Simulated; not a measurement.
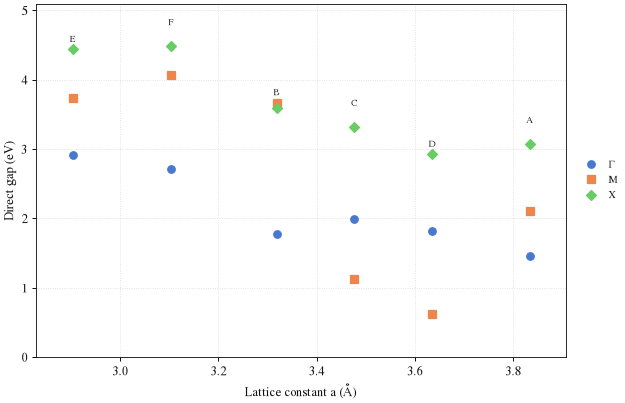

Direct gap at each named k point, for six CsCl-type crystals against the lattice constant, each in a cell relaxed with r2SCAN. All by the program with LDA, without spin-orbit coupling, no moments; potentials: built-in PAW set.

> Which letter is which compound? They are CaS, SrO, BaS, CaSe, CaO and BaO.

A is BaS; B is BaO; C is CaS; D is CaSe; E is CaO; F is SrO.

> Does the value at Γ follow the lattice constant?

Loosely: it tends to fall by about 1.6 eV per Å (correlation −0.93). More than one element changes from compound to compound, so size isn't the only cause. The lowest value is 1.45 eV (BaS) and the highest 2.92 eV (CaO).

```
compound  a (Å)  k mesh  Γ (eV)  M (eV)  X (eV)  smallest gap found (eV)
     CaO  2.903   8×8×8    2.92    3.74    4.44                     2.62
     SrO  3.103   8×8×8    2.72    4.06    4.48                     2.67
     BaO  3.319   8×8×8    1.78    3.67    3.59                     1.78
     CaS  3.477   8×8×8    2.00    1.12    3.32                     1.12
    CaSe  3.635   8×8×8    1.82    0.62    2.92                     0.62
     BaS  3.834   6×6×6    1.45    2.11    3.07                     1.38
```

The PAW data sets were made with another functional. LDA, GGA and most meta-GGA functionals understate gaps. Spin-orbit coupling is left out, which matters for Ba and Se. The usual form of CaO is rocksalt. The usual form of SrO is rocksalt. The usual form of BaO is rocksalt. The usual form of CaS is rocksalt. The usual form of CaSe is rocksalt. The usual form of BaS is rocksalt. In CaO, SrO and BaS the smallest gap is indirect or lies off these points.

Run times: 6 timed runs behind this (LDA single point; inputs of 2 atoms) took 0.66 to 6.5 s of wall time each (median 0.91 s), on 2 threads of various AMD EPYC and Arm Neoverse processors (where recorded). Launch command: `dft run input.yaml --threads 2 --pin off --max-ram 2211MiB --backend cpu --events-out ev --progress --plain --runs-dir out`. Some hosts were shared with other jobs. The program was a development build.
